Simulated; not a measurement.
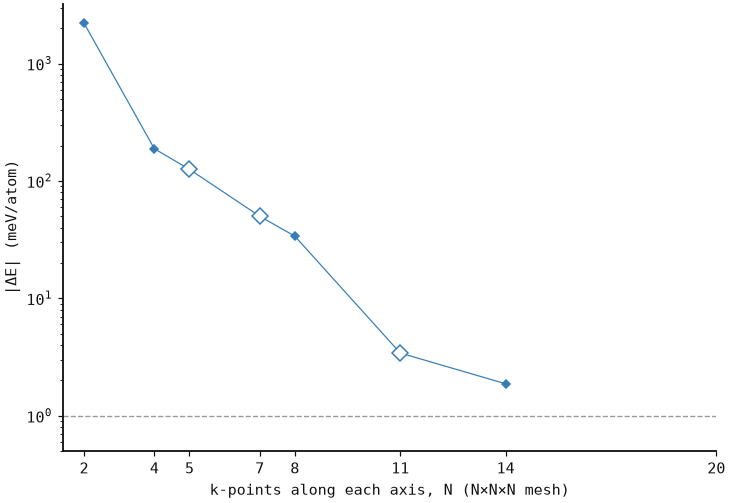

One cell, run at 8 values of the k-point mesh.
The run: Ag (Fm-3m, 1 atom in the cell), by DFT, LDA (PW92), plane waves (420 eV) with PAW, scalar-relativistic; Fermi–Dirac smearing of 0.1 eV.
ΔE is the free energy less its value at the densest setting, 20×20×20.
Dashed lines or grey bands mark the tolerance: 1 meV/atom.
On logarithmic panels, open markers lie below the reference value and filled ones above.

### From which setting is the free energy converged to 1 meV/atom?

The free energy at the last setting but one, 14×14×14, is still more than 1 meV/atom from the densest setting's value, so the scan doesn't show it converged. It is off by 2200 meV/atom at 2×2×2, 50 meV/atom at 7×7×7 and 1.9 meV/atom at 14×14×14.

Timing: 8 timed runs behind this needed 0.3 to 1.7 s of wall time each (median 0.37 s), on 2 threads of Intel Xeon 6975P-C (Granite Rapids). The hosts were shared, so the times are rough. The program was a development build.
